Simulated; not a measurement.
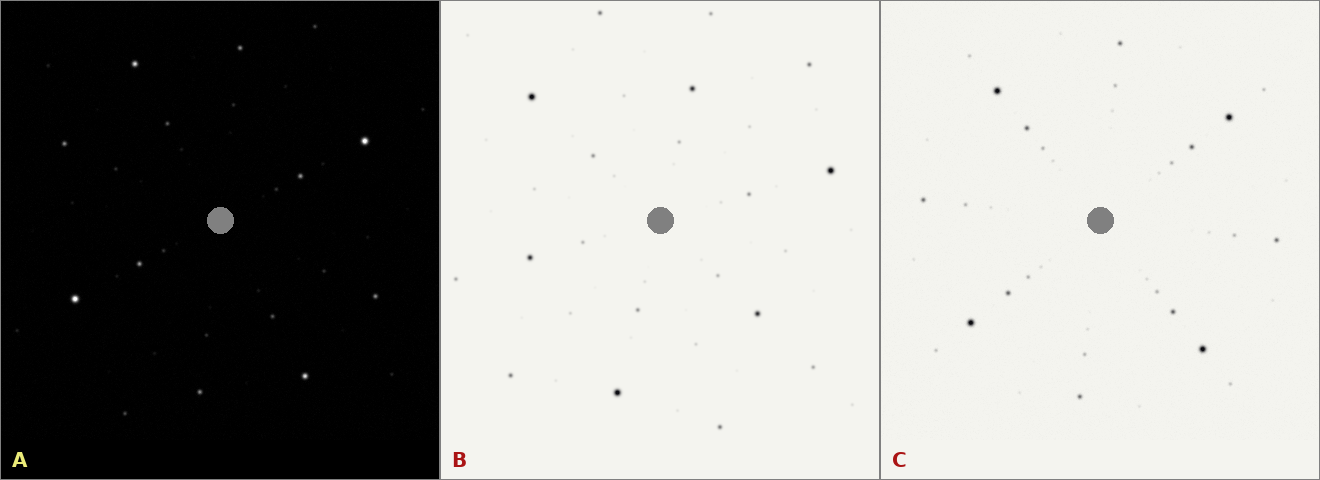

Simulated back-reflection Laue patterns (white X-rays, 0.45 to 2.2 Å, flat plate covering ±45° about the beam, kinematic intensities, seen from the source). Crystal: C, space group Pm-3m (No. 221), a = 1.74 Å. Structure: coordinates from a relaxation with DFT, LDA (PW92), plane waves (420 eV) with PAW, scalar-relativistic; the starting structure was generated, so it need not be a known form of this composition.

The directions [001], [110], [111] point towards the source, in some order. Which is which?

A: [110], symmetry 2mm (a twofold axis with two mirror lines). B: [111], symmetry 3m (a threefold axis with three mirror lines). C: [001], symmetry 4mm (a fourfold axis with mirror lines). The Laue class is m-3m.

The run behind this took 2.3 s of wall time on 2 threads of Intel Xeon 6975P-C (Granite Rapids). The host was shared, so the time is rough. The program was a development build.
